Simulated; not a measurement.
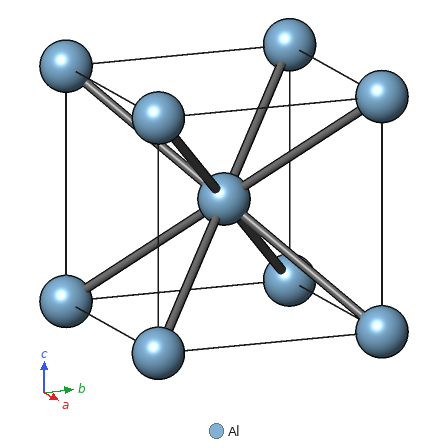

System: Al, space group Im-3m (No. 229). The picture shows the conventional cell.

Structure:
```yaml
crystal:
  lattice:
    - [-1.59520, 1.59520, 1.59520]
    - [1.59520, -1.59520, 1.59520]
    - [1.59520, 1.59520, -1.59520]
  atoms:
    - { symbol: Al, position: [0.00000, 0.00000, 0.00000] }
```

One of the inputs:
```
crystal:
  lattice:
    - [-1.5736402313, 1.5736402313, 1.5736402313]
    - [1.5736402313, -1.5736402313, 1.5736402313]
    - [1.5736402313, 1.5736402313, -1.5736402313]
  atoms:
    - { symbol: Al, position: [0.0, 0.0, 0.0] }
hamiltonian:
  xc: lda
  pseudopotentials:
    kind: paw
    paw:
      Al: "pseudopotentials/Al.paw"
basis:
  ecutwfc: 420
  fft_grid_basis: typed
kpoints:
  mp_grid: { grid: [16, 16, 16], shift: [0, 0, 0] }
magnetization:
  spin_polarized: false
scf:
  occupations: { method: fermi_dirac, width: 0.1 }
  lower_state_search: "off"
output:
  stress: true
```

Computed with an electronic-structure code: plane-wave DFT, scalar-relativistic PAW made under PBE with cores redone for the functional, no dispersion; the given relaxed cell is scaled uniformly, energy at zero smearing counts from the unscaled cell, pressure at the given Fermi-Dirac smearing is positive in compression. Level: LDA, no spin polarisation.

| setting | value |
| --- | --- |
| wave cutoff | 420 eV |
| smearing width | 0.1 eV |
| k mesh | 16×16×16 |

V(given) is 16.24 Å³/atom.

Describe the result: the energy change per atom and pressure against V/V(given). The V/V(given) takes the values 0.88, 0.92, 0.96, 1.00, 1.04, 1.08, 1.12.

A third-order Birch–Murnaghan fit gives V0 = 16.21 Å³/atom, B0 = 73 GPa and B′ = 4.3. The energy change per atom is 64.73 meV at V/V(given) 0.88 and 44.79 meV at 1.12; the lowest computed point is at V/V(given) 1.00 (0.00 meV), in a single well. The pressure falls from 12.18 GPa at V/V(given) 0.88 to −6.54 GPa at 1.12, and changes sign near 1.00.

```json
{"V/V(given)": "0.88", "energy change per atom (meV)": "64.73", "pressure (GPa)": "12.18"}
{"V/V(given)": "0.92", "energy change per atom (meV)": "26.25", "pressure (GPa)": "7.17"}
{"V/V(given)": "0.96", "energy change per atom (meV)": "5.82", "pressure (GPa)": "3.14"}
{"V/V(given)": "1.00", "energy change per atom (meV)": "0.00", "pressure (GPa)": "-0.12"}
{"V/V(given)": "1.04", "energy change per atom (meV)": "6.01", "pressure (GPa)": "-2.74"}
{"V/V(given)": "1.08", "energy change per atom (meV)": "21.57", "pressure (GPa)": "-4.84"}
{"V/V(given)": "1.12", "energy change per atom (meV)": "44.79", "pressure (GPa)": "-6.54"}
```

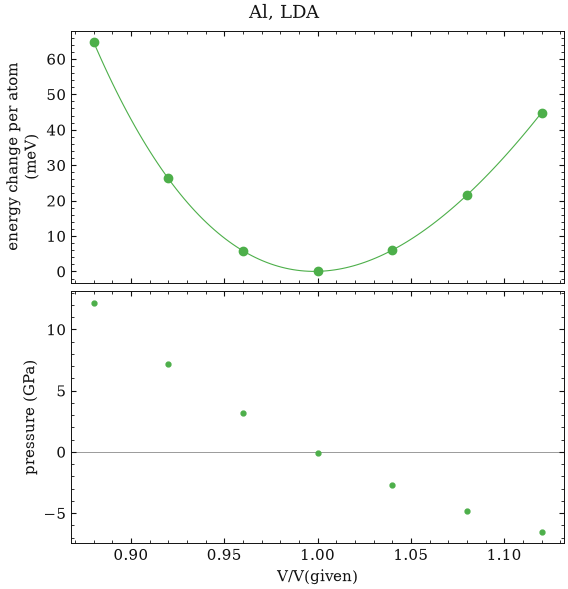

Timing: 7 timed runs behind this needed 0.45 to 0.62 s of wall time each (median 0.48 s), on 2 threads of Arm Neoverse V2. The hosts were shared with other jobs. The program was a development build.
